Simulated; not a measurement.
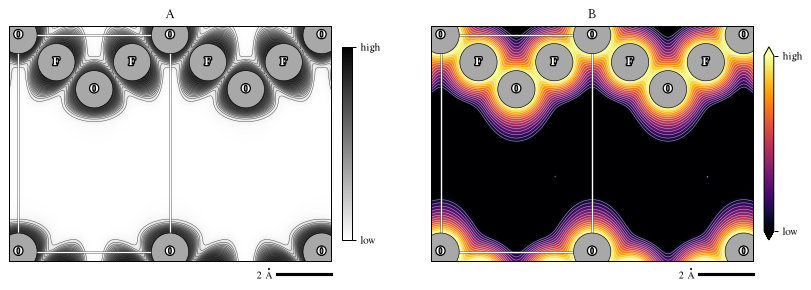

OF$_{2}$: 2 fields on the (010) plane of the conventional cell, with unlabelled colour scales. Grey discs cover the atomic cores.

Space group I4₁/amd; a cell that goes back to a database of computed crystals (as listed there, or changed since), not necessarily the ambient phase; started from the SiO2-122 prototype, which need not be the ambient phase.

Level of theory: DFT, r2SCAN+rVV10, plane waves, PAW.

### The panels show electron localisation function and valence pseudo-density in some order. Assign them.

Panel A: electron localisation function. Panel B: valence pseudo-density. From the grid: O–F (1.72 Å): the density is about 0.86 e/Å³ at the midpoint; the ELF peaks at about 0.80 in the valence shell of O, 0.5 Å from its nucleus, and drops to about 0.30 between the two atoms.

The r2SCAN+rVV10 single point behind this (6 atoms in its input) took 18 s (wall time) on 2 threads of Arm Neoverse V2, with a peak memory of 0.97 GiB. The host was shared, so the time is rough. The program was a development build.
